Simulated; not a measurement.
Consider WSe₃.

```xyz
4
Lattice="4.9425 0.0000 0.0000 0.0000 4.9425 0.0000 0.0000 0.0000 4.9425" Properties=species:S:1:pos:R:3 pbc="T T T"
W     0.0000    0.0000    0.0000
Se    0.0000    0.0000    2.4713
Se    0.0000    2.4713    0.0000
Se    2.4713    0.0000    0.0000
```

Space group Pm-3m.

These are results of an electronic-structure code, DFT PBE, scalar-relativistic, plane waves, PAW, not measurements.

### What can the converged valence pseudo-density and electron localisation function tell about the bonding?

W–Se (2.47 Å): ρ is about 0.56 e/Å³ halfway; the ELF is about 0.40 at the midpoint.

### Does the calculation make it a metal, or give it a gap?

It has no gap at the Fermi level in this calculation; for some compounds with open d or f shells that is a failure of the functional, or of the magnetic order tried, and not a property.

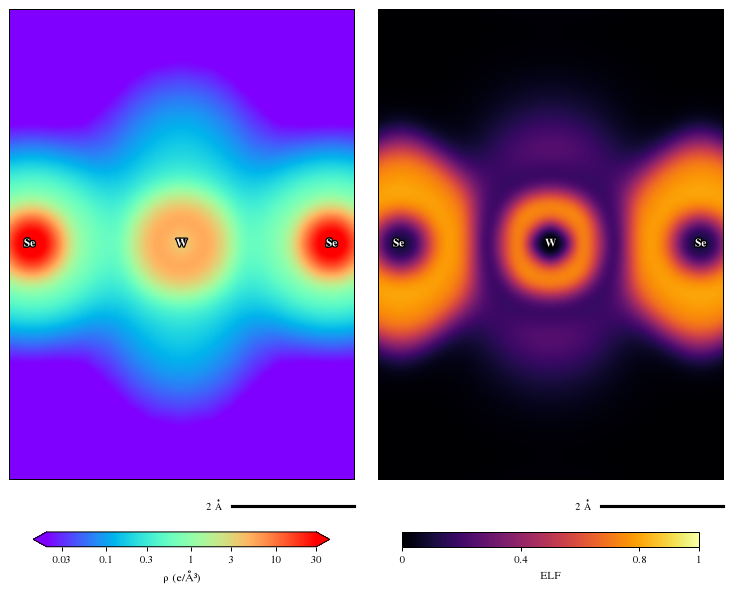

Computed valence pseudo-density and electron localisation function on the (110) plane of the conventional cell, in this order. 

Core electrons are frozen (PAW), and the valence fields are smoothed inside the atomic spheres.

A run of the PBE cell relaxation behind this (4 atoms in its input) needed 8.2 s of wall time on 2 threads of Intel Xeon Platinum 8375C (Ice Lake), with a peak memory of 0.51 GiB. The host was shared, so the time is rough. The program was a development build.
